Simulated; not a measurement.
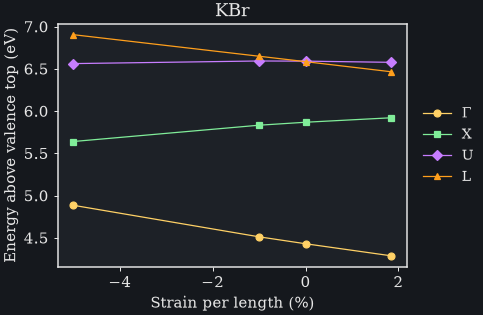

Lowest conduction level at each named k point, counted from the valence-band top at Γ. The names follow the standardised cell of this lattice; in reduced coordinates of the cell that was run, X is (0.5, 0, 0.5), U is (0.625, 0.25, 0.625) and L is (0.5, 0.5, 0.5).

System: rocksalt KBr, space group Fm-3m (No. 225), 2 atoms in the primitive cell, relaxed with r2SCAN; unstrained, cubic a = 6.604 Å. All lengths are scaled by the strain listed; symmetry fixes the atoms. Points keep the names and reduced coordinates of the unstrained primitive cell. Computed with an electronic-structure code: PBE, built-in PAW set, no spin polarisation, no spin-orbit coupling, 6×6×6 k mesh, 420 eV cutoff, Fermi-Dirac smearing of 0.02 eV.

**How does each level move from −5 % to +1.85 %?**

Γ falls by 0.60 eV, X rises by 0.28 eV, U stays within 0.03 eV and L falls by 0.44 eV.

**Which of these conduction levels is lowest, and does that change?**

The lowest is the one at Γ, over the whole range, so among these points the gap stays direct.

**How fast do the levels move with strain?**

Straight lines through the points have slopes of −88 at Γ, +42 at X, +3 at U and −64 at L (meV for each 1 % of strain).

The values:
| strain | Γ (eV) | X (eV) | U (eV) | L (eV) |
| --- | --- | --- | --- | --- |
| −5 % | 4.89 | 5.64 | 6.56 | 6.90 |
| −1 % | 4.51 | 5.83 | 6.59 | 6.65 |
| 0 % | 4.43 | 5.87 | 6.59 | 6.58 |
| +1.85 % | 4.29 | 5.92 | 6.58 | 6.46 |

Spin-orbit coupling is left out, which matters for Br. LDA, GGA and most meta-GGA functionals understate gaps.

Timing: 4 timed runs behind this (PBE single point; inputs of 2 atoms) needed 0.49 to 4.3 s of wall time each, on 2 to 4 threads of Arm Neoverse N1 or Intel Xeon 6975P-C (Granite Rapids), where recorded. Launch command of the longest: `dft run input.yaml --threads 2 --pin off --max-ram 2211MiB --backend cpu --events-out ev --progress --plain --runs-dir out`. Some hosts were shared with other jobs. The program was a development build.
